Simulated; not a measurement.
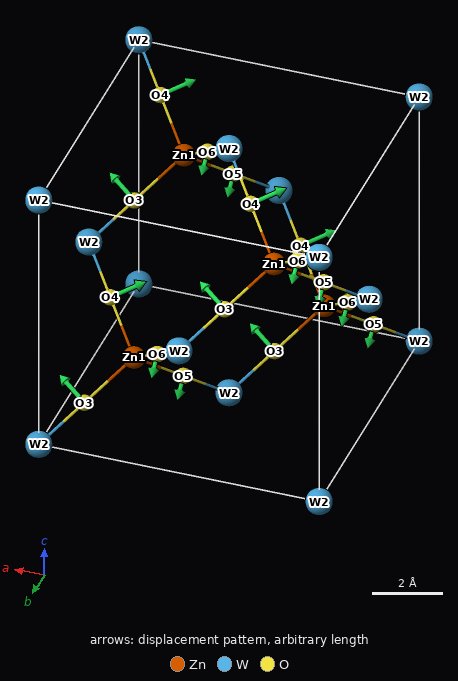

The lowest optical mode of a crystal of ZnWO$_{4}$ (a generated structure), space group F-43m (No. 216), at the zone centre. The green arrows are the displacements of the atoms (eigenvector over the root of the mass), of arbitrary overall length and sign. Style: ball-and-stick. Shown: the conventional cell (4 times the calculation's cell), from a free direction. Lengths and directions refer to the drawn axes.

Level of theory: DFT PBE, scalar-relativistic, plane waves, PAW. (plane-wave cutoff 420 eV; k-point mesh 6 × 6 × 6; occupations fixed; no spin polarisation)

Frequencies are those without the non-analytic (LO–TO) term.

**Is this crystal at a minimum with respect to the drawn distortion?**

Yes: this softest mode has a real frequency, and so have all others here. That speaks for this wave vector alone: the rest of the zone isn't judged here. This is the T₁ mode (triply degenerate; one member of the set is drawn) at 0.81 THz, the lowest optical level, silent by symmetry (neither infrared- nor Raman-active). The Zn and W atoms stay at rest; atoms of one kind move against one another, with no net shift of their sublattice; the O–Zn, O–W bond lengths don't change to first order, so for these it is a bending, tilting or sliding motion.

The PBE phonon run behind this needed 6.7 min of wall time on one thread of Intel Xeon 6975P-C (Granite Rapids), with a peak memory of 1.6 GiB. Command: `dft run input.yaml --threads 1 --pin off --max-ram 2560MiB --backend cpu --events-out ev --progress --plain --runs-dir out`. The host was shared with other jobs. The program was a development build.
